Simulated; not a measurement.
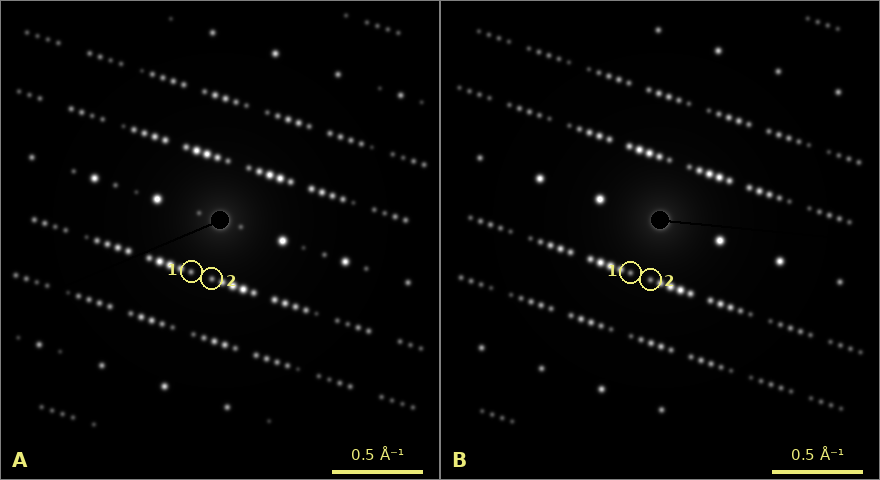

Kinematic electron diffraction patterns (120 kV, B = 0.5 Å², same scale) along [010] of the run's own cell, for the start and the end of one relaxation of ZrB with the program, DFT r2SCAN, scalar-relativistic, plane waves, PAW. k mesh 12×12×2. The start is a generated model structure, and the relaxation ends in the nearest stationary point of its symmetry, not necessarily the ground state. Spot 1 is -1 0 -1 and spot 2 is -1 0 1 in both.

Start structure:

```
CELL_PARAMETERS angstrom
3.47616 0.00000 0.00000
-1.73808 3.01044 0.00000
0.00000 0.00000 16.98192
ATOMIC_POSITIONS crystal
Zr 0.00000 0.00000 0.00000
B 0.66667 0.33333 0.08333
Zr 0.33333 0.66667 0.16667
B 0.00000 0.00000 0.25000
Zr 0.66667 0.33333 0.33333
B 0.33333 0.66667 0.41667
Zr 0.00000 0.00000 0.50000
B 0.33333 0.66667 0.58333
Zr 0.66667 0.33333 0.66667
B 0.00000 0.00000 0.75000
Zr 0.33333 0.66667 0.83333
B 0.66667 0.33333 0.91667
```

### Which pattern belongs to the start structure, and which to the relaxed one?

B is the start: its cell gives d(1) = 2.964 Å, d(2) = 2.964 Å and an angle of 20.1°. A is the relaxed structure, with d(1) = 3.019 Å (+1.9 %), d(2) = 3.019 Å (+1.9 %) and 21.3°.

### Name reflections whose intensity changes strongly on relaxation.

0 0 10 comes into sight.

### What did the relaxation do to the structure and the energy?

The volume changed by +0.0 % to 14.81 Å³ an atom; with the mean shift removed, the atoms moved by up to 0.11 Å relative to the cell; the space group stayed P6_3/mmc (No. 194); the free energy fell by 22 meV an atom. Relaxed cell: a = 3.548 Å, b = 3.548 Å, c = 16.310 Å, α = 90.00°, β = 90.00°, γ = 120.00°.

The r2SCAN cell relaxation behind this (12 atoms in its input) took 4.4 min on one thread of Intel Xeon Platinum 8488C (Sapphire Rapids), with a peak memory of 1.1 GiB. Command: `dft run input.yaml --threads 1 --pin off --max-ram 2560MiB --backend cpu --events-out ev --progress --plain --runs-dir out`. The host was shared with other jobs. The program was a development build.
